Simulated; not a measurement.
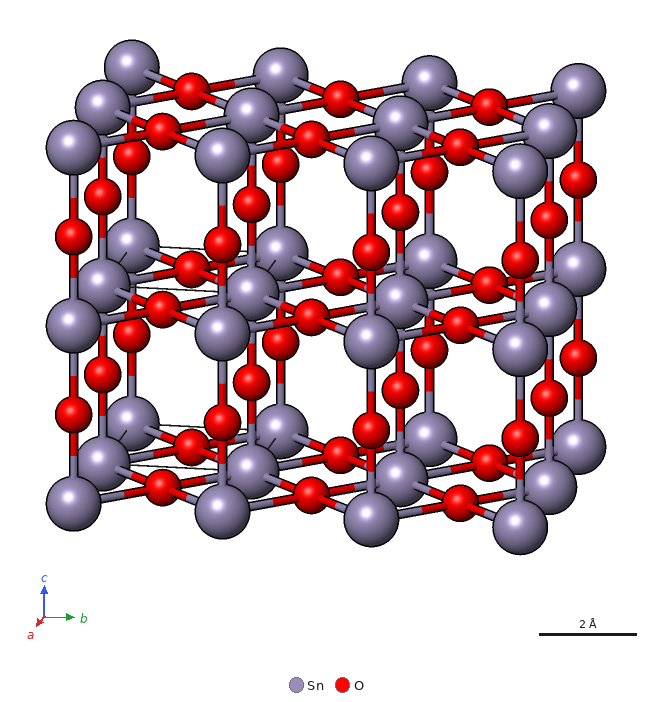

Figure 1. The starting structure (ball-and-stick view of the cell of the calculation, repeated 2 × 3 × 2, seen slightly off an axis). Near neighbours in the crystal (not all of them lie inside the picture): Sn has 6 O at 1.92 to 2.23 Å; O has 2 Sn at 1.92 Å; O has 4 Sn at 2.23 Å.

# SnO2: geometry relaxation

System: SnO2 (P4/mmm, 3 atoms in the cell).
Method: DFT PBE+D3(BJ), scalar-relativistic, plane waves, PAW, no spin polarisation.

The structure was made by a generator, so it may or may not be a known phase.

## Input
```yaml
crystal:
  lattice:
    - [3.150199077, 0.0, 0.0]
    - [0.0, 3.150199077, 0.0]
    - [0.0, 0.0, 3.8393750363]
  atoms:
    - { symbol: Sn, position: [0.0, 0.0, 0.0] }
    - { symbol: O, position: [0.0, 0.0, 0.5] }
    - { symbol: O, position: [0.5, 0.5, 0.0] }
basis:
  ecutwfc: 420
kpoints:
  mp_grid: { grid: [14, 14, 12] }
hamiltonian:
  xc: pbe
  dispersion: d3bj
scf:
  occupations: { method: gaussian, width: 0.1 }
output:
  forces: true
  stress: true
  eigenvalues: true
  write_density: true
  write_potential: true
  elf: true
  volumetric_format: npy
relax:
  adjacent_minimum: "off"
  f_tol: 0.01
  max_steps: 80
  cell: { stress_tol: 0.05 }
```

Launched with:
```bash
dft run input.yaml --threads 1 --pin off --max-ram 2560MiB --backend cpu --events-out ev --progress --plain --runs-dir out
```

## What the program printed
```
Engine: dft, aarch64-unknown-linux-gnu
Pseudopotentials: kind: paw
Pseudopotential: Sn, paw, valence charge 14, recommended cutoff 420 eV (normal), Sn.paw
Pseudopotential: O, paw, valence charge 6, recommended cutoff 420 eV (normal), O.paw
Functional definition: PBE
  parameter kappa = 0.804
  parameter beta = 0.06672455060314922
  exchange = pbe_x(kappa = kappa, mu = beta*pi^2/3)
  correlation = pbe_c(beta = beta)
Crystal: 3 atoms, lattice volume = 38.101 Å³
Basis set: ecut = 420 eV, 757 PW (Γ), exchange–correlation on 48×48×54 points (8 copies of the dense FFT grid, shifted against one another)
Bands: 17, of which v1, the nominal top of the filled ones, is band 13 counted from 1 (12 counted from 0)
Symmetry: 16 space group operations
Space group: P4/mmm (ITA 123), of the structure as read, at distance tolerance 3.4e-5 Å
k-points: 252 of 2352
Non-local potential: Sn, projectors of the file, l = 0: 2, l = 1: 2, l = 2: 2, l = 3: 2
Non-local potential: O, projectors of the file, l = 0: 2, l = 1: 2, l = 2: 1
PAW form: soft (Blöchl's): semilocal exchange-correlation on the pseudo side does not see the compensation charge
PAW one-centre angular grid: Sn, 590 points (default); XC on 64 Gauss nodes
PAW one-centre angular grid: O, 110 points (default); XC on 64 Gauss nodes
Initial density: superposition of atomic densities (neutral atoms: chi_scale 0, normalization atom), corrected by the library's trained network
Initial wavefunctions: pseudopotential atomic-orbital guess
Functional: x = pbe(κ = 0.804, μ = 0.2195149727645171), c = pbe(β = 0.06672455060314922)
SCF iter   1: F=—  HF=-7157.936327 eV  |F-HF|=—  |Δ(HF+E_count)|=         —  Δρ=3.28e-3  dr2=4.66e-3  ethr=1.77e-3  ⟨swp⟩=5.2  Hψ=22018  notcnv=0
preconditioner: auto → none  [insulator: Δε(μ)=0.101 eV  Ē_g=19.715 eV  σ=0.100 eV  W_gap=0.52  n_scr=6 (ndim 8)  ℏωp=30.7 eV  f_vac=0.041  D(μ)=0.26/eV (n_scr^D=0)  ε∞_Penn≈3.4]
SCF iter   2: F=—  HF=-7157.936146 eV  |F-HF|=—  |Δ(HF+E_count)|=   1.81e-4  Δρ=4.17e-3  dr2=5.58e-3  ethr=1.79e-5  ⟨swp⟩=2.4  Hψ=8778  notcnv=0
SCF iter   3: F=—  HF=-7157.935148 eV  |F-HF|=—  |Δ(HF+E_count)|=   9.98e-4  Δρ=9.70e-4  dr2=3.19e-4  ethr=1.79e-5  ⟨swp⟩=2.0  Hψ=5367  notcnv=0
SCF iter   4: F=—  HF=-7157.935149 eV  |F-HF|=—  |Δ(HF+E_count)|=   1.02e-6  Δρ=2.14e-4  dr2=6.18e-6  ethr=1.23e-6  ⟨swp⟩=2.3  Hψ=5554  notcnv=0
SCF iter   5: F=—  HF=-7157.935292 eV  |F-HF|=—  |Δ(HF+E_count)|=   1.43e-4  Δρ=4.62e-5  dr2=4.30e-7  ethr=2.38e-8  ⟨swp⟩=2.1  Hψ=7569  notcnv=0
SCF iter   6: F=-7157.935292 eV  HF=-7157.935292 eV  |F-HF|=1.68e-8  |Δ(HF+E_count)|=   2.98e-8  Δρ=1.53e-5  dr2=4.40e-8  ethr=3.85e-10  ⟨swp⟩=10.4  Hψ=32613  notcnv=0
SCF 1 converged in 6 iterations: F = -7157.935292 eV  dr2 = 4.40e-8
  greatest PAW one-centre occupation: 0.995 electrons in one spin orbital (limit 2), on the Sn atom at site 0 (counted from 0), in its partial waves of l = 2
relax step   1: F+E_penalty+E_count = -7157.93529239 eV  Δ(F+E_penalty+E_count) = +0.000e0 eV  max|allowed force component| = 1.060e-30 eV/Å  Δτ_max = 0.0000 Å  P = -0.088 GPa  Ω = 38.101 Å³  (6 SCF iters, dr2 threshold 1.00e-7 eV, accepted)
Crystal: 3 atoms, lattice volume = 38.084 Å³
Initial density: handed on by an earlier stage of this run
Initial wavefunctions: those handed on with the density
iter 1 solved again at ethr=1.32e-8 eV; its pass at ethr=3.10e-3 eV (dr2=3.42e-6 eV) is discarded
SCF iter   1: F=—  HF=-7157.935248 eV  |F-HF|=—  |Δ(HF+E_count)|=         —  Δρ=9.77e-5  dr2=3.15e-6  ethr=1.32e-8  ⟨swp⟩=2.3  Hψ=23593  notcnv=0
preconditioner: auto → none  [metal: Δε(μ)=0.086 eV  Ē_g=19.719 eV  σ=0.100 eV  W_gap=0.43  n_scr=6 (ndim 8)  ℏωp=30.7 eV  f_vac=0.041  D(μ)=0.30/eV (n_scr^D=0)]
SCF iter   2: F=—  HF=-7157.935383 eV  |F-HF|=—  |Δ(HF+E_count)|=   1.35e-4  Δρ=7.32e-5  dr2=1.57e-6  ethr=1.21e-8  ⟨swp⟩=2.1  Hψ=7551  notcnv=0
SCF iter   3: F=—  HF=-7157.935382 eV  |F-HF|=—  |Δ(HF+E_count)|=   3.42e-7  Δρ=2.31e-5  dr2=1.36e-7  ethr=6.02e-9  ⟨swp⟩=2.0  Hψ=5507  notcnv=0
SCF iter   4: F=-7157.935382 eV  HF=-7157.935382 eV  |F-HF|=1.20e-8  |Δ(HF+E_count)|=   5.72e-9  Δρ=1.20e-5  dr2=3.31e-8  ethr=2.66e-10  ⟨swp⟩=9.5  Hψ=29441  notcnv=0
SCF 2 converged in 4 iterations: F = -7157.935382 eV  dr2 = 3.31e-8
relax step   2: F+E_penalty+E_count = -7157.93538225 eV  Δ(F+E_penalty+E_count) = -8.986e-5 eV  max|allowed force component| = 5.259e-31 eV/Å  Δτ_max = 0.0000 Å  P = -0.008 GPa  Ω = 38.084 Å³  energy of the carried Pulay correction = +8.429e-5 eV  (4 SCF iters, dr2 threshold 6.92e-8 eV, accepted)
Initial wavefunctions: pseudopotential atomic-orbital guess (no wavefunctions were taken with the density)
iter 1 solved again at ethr=4.94e-8 eV; its pass at ethr=3.10e-3 eV (dr2=1.29e-5 eV) is discarded
SCF iter   1: F=—  HF=-7157.935181 eV  |F-HF|=—  |Δ(HF+E_count)|=         —  Δρ=1.31e-5  dr2=3.42e-8  ethr=4.94e-8  ⟨swp⟩=3.3  Hψ=34902  notcnv=0
preconditioner: auto → none  [metal: Δε(μ)=0.086 eV  Ē_g=19.719 eV  σ=0.100 eV  W_gap=0.42  n_scr=6 (ndim 8)  ℏωp=30.7 eV  f_vac=0.041  D(μ)=0.30/eV (n_scr^D=0)]
SCF iter   2: F=—  HF=-7157.935318 eV  |F-HF|=—  |Δ(HF+E_count)|=   1.36e-4  Δρ=1.64e-5  dr2=6.04e-8  ethr=1.31e-10  ⟨swp⟩=3.0  Hψ=10480  notcnv=0
SCF iter   3: F=—  HF=-7157.935318 eV  |F-HF|=—  |Δ(HF+E_count)|=   5.81e-9  Δρ=1.06e-5  dr2=1.18e-8  ethr=1.31e-10  ⟨swp⟩=2.1  Hψ=5147  notcnv=0
SCF iter   4: F=—  HF=-7157.935318 eV  |F-HF|=—  |Δ(HF+E_count)|=   6.38e-9  Δρ=6.06e-6  dr2=1.21e-8  ethr=4.56e-11  ⟨swp⟩=2.4  Hψ=6192  notcnv=0
SCF iter   5: F=—  HF=-7157.935318 eV  |F-HF|=—  |Δ(HF+E_count)|=   1.60e-9  Δρ=5.44e-7  dr2=9.51e-11  ethr=4.56e-11  ⟨swp⟩=2.1  Hψ=5069  notcnv=0
SCF iter   6: F=—  HF=-7157.935318 eV  |F-HF|=—  |Δ(HF+E_count)|=  2.91e-11  Δρ=4.92e-7  dr2=3.68e-11  ethr=1.00e-12  ⟨swp⟩=6.7  Hψ=20291  notcnv=0
SCF iter   7: F=-7157.935318 eV  HF=-7157.935318 eV  |F-HF|=9.09e-13  |Δ(HF+E_count)|=  9.09e-12  Δρ=2.03e-7  dr2=4.37e-12  ethr=1.00e-12  ⟨swp⟩=5.9  Hψ=17793  notcnv=0
SCF 3 converged in 7 iterations: F = -7157.935318 eV  dr2 = 4.37e-12
relax step   3: F+E_penalty+E_count = -7157.93531771 eV  Δ(F+E_penalty+E_count) = +6.454e-5 eV  max|allowed force component| = 2.112e-30 eV/Å  Δτ_max = 0.0000 Å  P = -0.010 GPa  Ω = 38.084 Å³  stress off target by 3.62e-2 GPa  SCF on the basis re-selected at this cell (its energy is not comparable with the rows above)  (7 SCF iters)
```

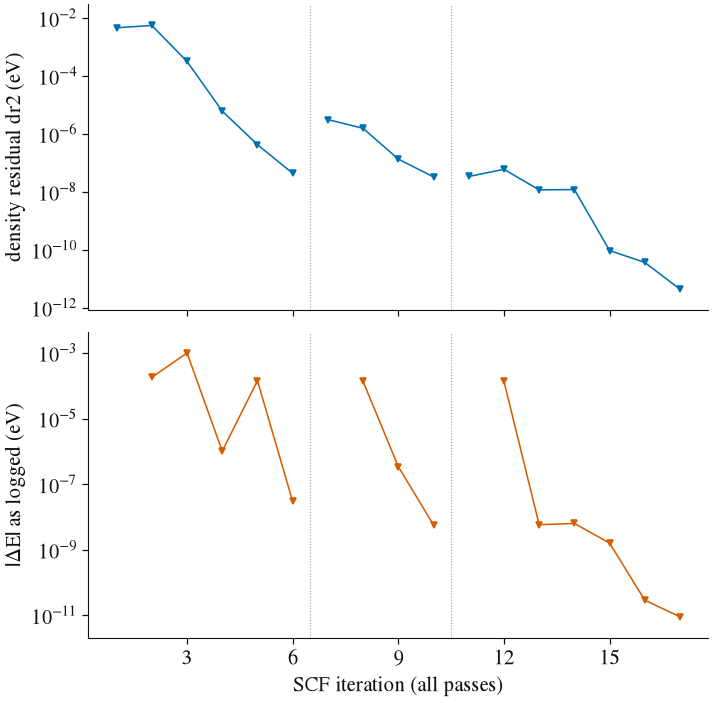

Figure 2. Convergence of the self-consistent field: density residual dr2 and size of the energy change against the SCF iteration. The dotted lines part the SCF passes of the relaxation: geometry steps, rejected trials and re-solves on a re-selected basis. The passes take 6, 4 and 7 iterations.

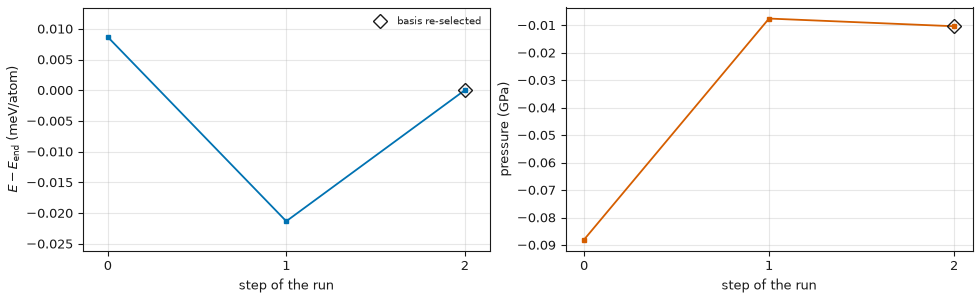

Figure 3. Progress of the relaxation, step by step (the first geometry is step 0 here and step 1 in the log). The energy falls by next to nothing (0.0 meV per atom) in 1 geometry step. All forces vanish by symmetry, so only the cell relaxes. The pressure goes from −0.09 to −0.01 GPa. The atoms keep their places (all moves are under 0.005 Å). The cell stays as it was. The space group stays P4/mmm (No. 123). A last SCF at the same geometry on a re-selected plane-wave basis shifts the energy by +0.0 meV per atom. (Atoms are counted from 1 in the order of the input.)

```
basis re-selected at this cell: Δ(F+E_penalty+E_count) = +6.454e-5 eV, ΔP = -0.003 GPa vs the last step (what re-selecting the basis moved, of the pressure what is left beyond the Pulay correction that the steps carried, after the strain that the cell walked since its last selection, with what the two solves' SCF thresholds leave and, on support functions, any second-order correction that the steps lacked; it is no measure of the basis error at this ecutwfc). This SCF's stress stands 3.62e-2 GPa from its target on what of the cell is left free (relax.cell.stress_tol is 5.00e-2 GPa) and its largest allowed force component is 2.11e-30 eV/Å (relax.f_tol is 1.00e-2 eV/Å): within both
SCF converged after 7 iterations
Free energy (F): -7157.935318 eV
Harris-Foulkes:  -7157.935318 eV  (|F-HF|=9.09e-13)
Internal energy: -7157.933836 eV  (E = F + TS)
E sigma→0 (E₀):  -7157.934577 eV
Entropy (-TS):   -0.001482 eV (-0.494 meV/atom)
Fermi energy:    8.691608 eV
--- Per-component energies (eV) ---
  E_band       = -88.411151
  E_kinetic    = 538.386528
  E_local      = -1509.056475  (includes V_loc(G=0)·N_el)
  E_nonlocal   = 67.202344
  E_hartree    = 769.594503
  E_xc         = -526.452277
  E_vxc        = -280.535692  (∫ρ·V_xc dr)
  E_paw        = -4463.505833  (= ΣΔE_a)
  E_vpaw       = -443.601765  (= ΣTr[D̂ρ^β])
  E_aug_tail   = 0.004929  (compensation charges beyond the density's cutoff)
  E_ewald      = -2033.478774
  E_disp       = -0.628780  (pairwise vdW)
  E_smearing   = -0.001482  (= −TS)
  E_closure    = 0.000000  (closes the sum)
  Σ components = -7157.935318   (vs F -7157.935318, Δ=0.00e0)
--- Forces (eV/Å), atoms counted from 1 ---
  atom   1  Sn     0.00000000     0.00000000     0.00000000
  atom   2  O     -0.00000000     0.00000000     0.00000000
  atom   3  O      0.00000000     0.00000000     0.00000000
  max |Σ_I F_I| component: 3.13e-30 eV/Å
--- Stress (GPa, compression-positive) ---
        0.002557       0.000000       0.000000
        0.000000       0.002557       0.000000
        0.000000       0.000000      -0.036222
  P = ⅓ Tr σ = -0.0104 GPa (-0.104 kbar)
--- Band table (eV; the first three rows and the last of 252) ---
  k-point 0: bands = ["-13.1896", "-12.4786", "-12.1624", "-11.9882", "-11.9882", "-10.2616", "-6.1696", "3.0473", "4.8898", "4.8898", "7.5069", "7.5866", "8.3154", "8.3154", "17.9810", "18.2750", "20.8550"]
  k-point 1: bands = ["-13.1596", "-12.4785", "-12.1623", "-11.9903", "-11.9903", "-10.2348", "-6.2826", "2.9718", "4.9063", "4.9063", "7.0728", "8.2567", "8.3214", "8.3214", "18.0243", "18.2837", "20.9014"]
  k-point 2: bands = ["-13.0763", "-12.4782", "-12.1622", "-11.9958", "-11.9958", "-10.1510", "-6.6000", "2.7962", "4.9503", "4.9503", "6.7591", "8.3394", "8.3394", "9.2050", "18.1504", "18.2557", "21.0864"]
  k-point 251: bands = ["-12.9723", "-12.3103", "-12.1001", "-12.1001", "-12.0749", "-7.9228", "-7.4948", "2.5361", "2.7465", "2.7465", "6.9247", "7.1931", "7.1931", "14.3249", "16.8269", "16.8269", "20.9980"]
--- Relaxed structure (2 steps of the walk, 2 accepted, 1 SCFs on fresh bases) ---
  F+E_penalty+E_count = -7157.93531771 eV   max|allowed force component| = 2.112e-30 eV/Å   (the final SCF, on the basis selected at the relaxed cell)
  cell:  # Å, volume = 38.0845 Å³
    - [3.149799645616425, 2.817212884931652e-36, 0.0]
    - [2.817212884931652e-36, 3.149799645616425, 0.0]
    - [0.0, 0.0, 3.838681196190299]
  atoms:
    - { symbol: Sn, position: [-1.9901292112484274e-38, 3.9272747722381812e-90, 0.0] }
    - { symbol: O, position: [9.950646056242136e-39, 0.0, 0.49999999999999994] }
    - { symbol: O, position: [0.5, 0.5, 0.0] }
```

## Trajectory as extended XYZ (Å, eV, eV/Å), 3 frames, from step=1 to step=3
```
3
Lattice="3.1502 0.0000 0.0000 0.0000 3.1502 0.0000 0.0000 0.0000 3.8394" Properties=species:S:1:pos:R:3:forces:R:3 step=1 energy=-7157.93529 pressure_GPa=-0.09
Sn    0.0000    0.0000    0.0000    0.0000   0.0000   0.0000
O     0.0000    0.0000    1.9197    0.0000   0.0000   0.0000
O     1.5751    1.5751    0.0000    0.0000   0.0000   0.0000
3
Lattice="3.1498 0.0000 0.0000 0.0000 3.1498 0.0000 0.0000 0.0000 3.8387" Properties=species:S:1:pos:R:3:forces:R:3 step=2 energy=-7157.93538 pressure_GPa=-0.01
Sn    0.0000    0.0000    0.0000    0.0000   0.0000   0.0000
O     0.0000    0.0000    1.9193    0.0000   0.0000   0.0000
O     1.5749    1.5749    0.0000    0.0000   0.0000   0.0000
3
Lattice="3.1498 0.0000 0.0000 0.0000 3.1498 0.0000 0.0000 0.0000 3.8387" Properties=species:S:1:pos:R:3:forces:R:3 step=3 energy=-7157.93532 pressure_GPa=-0.01
Sn    0.0000    0.0000    0.0000    0.0000   0.0000   0.0000
O     0.0000    0.0000    1.9193    0.0000   0.0000   0.0000
O     1.5749    1.5749    0.0000    0.0000   0.0000   0.0000
```

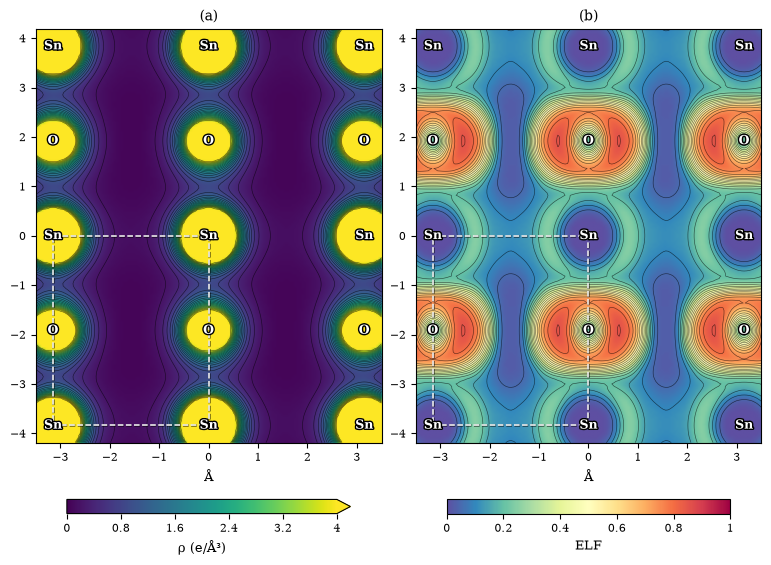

Figure 4. (a) valence charge density (pseudo); (b) ELF on the (100) plane of the conventional cell. Atoms in the plane: Sn and O. Sn–O (1.92 Å): the density is about 0.88 e/Å³ at the midpoint; the ELF is about 0.25 at the midpoint; no shared pair; the contact is polar. Away from the nuclei the density in this plane falls to 0.05 e/Å³ at its lowest. The fields are those of the smooth PAW valence density.

## Key numbers

| quantity | value |
| --- | --- |
| outcome | converged |
| space group (tolerance 0.01 Å) | P4/mmm (123) |
| electrons treated | 26 |
| free energy | −7157.9353 eV |
| Fermi energy | 8.692 eV |
| gap on the k-point mesh | none (metallic) |
| pressure | −0.01 GPa |
| final volume | 38.08 Å³ |
| largest force (length of the vector) at the end | under 0.001 eV/Å |
| final cell | a = 3.150 Å, b = 3.150 Å, c = 3.839 Å, α = 90.00°, β = 90.00°, γ = 90.00° |
| hardware | 1 thread of Arm Neoverse V1, 24 GiB of memory available, shared host |
| wall time | 35 s |
| peak memory | 0.43 GiB |
